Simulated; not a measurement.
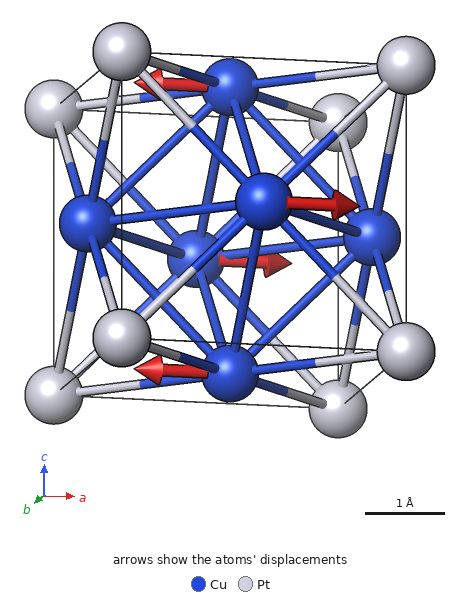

One vibrational mode of solid Cu₃Pt (a generated structure) at the zone centre. Displacements are drawn as red arrows; their common scale and sign are arbitrary. A ball-and-stick model of the cell of the calculation, seen from a free direction.

The calculation used DFT PBE, scalar-relativistic, plane waves, PAW.

Input
```yaml
crystal:
  lattice:
    - [3.7278704269, 0.0, 0.0]
    - [0.0, 3.7278704269, 0.0]
    - [0.0, 0.0, 3.7278704269]
  atoms:
    - { symbol: Cu, position: [0.0, 0.5, 0.5] }
    - { symbol: Cu, position: [0.5, 0.0, 0.5] }
    - { symbol: Cu, position: [0.5, 0.5, 0.0] }
    - { symbol: Pt, position: [0.0, 0.0, 0.0] }
basis:
  ecutwfc: 420
kpoints:
  mp_grid: { grid: [12, 12, 12] }
hamiltonian:
  xc: pbe
scf:
  occupations: { method: fermi_dirac, width: 0.15 }
output:
  eigenvalues: true
phonons:
  method: dfpt
  eigenvectors: true
  qmesh: [2, 2, 2]
  temperatures: { t_max: 1000, t_step: 100 }
  qpath:
    path:
      - [[0.0, 0.0, 0.0], [0.0, 0.5, 0.0], [0.5, 0.5, 0.0], [0.0, 0.0, 0.0], [0.5, 0.5, 0.5], [0.0, 0.5, 0.0]]
      - [[0.5, 0.5, 0.5], [0.5, 0.5, 0.0]]
    npoints: 8
```

Run as
```bash
dft run input.yaml --threads 1 --pin off --max-ram 2560MiB --backend cpu --events-out ev --progress --plain --runs-dir out
```

The frequencies depend somewhat on the k-mesh and the smearing.

Q: Give the symmetry, activity and frequency of this mode.

A: This is the T₂u mode (triply degenerate; one member of the set is drawn) at 5.18 THz, optical level 2 of 3, counted from below, silent by symmetry (neither infrared- nor Raman-active). The Pt atoms stay at rest; atoms of one kind move against one another, with no net shift of their sublattice.

The PBE phonon run behind this took 57 min on one thread of Arm Neoverse V1, with a peak memory of 1.8 GiB. The host was shared with other jobs. The program was a development build.
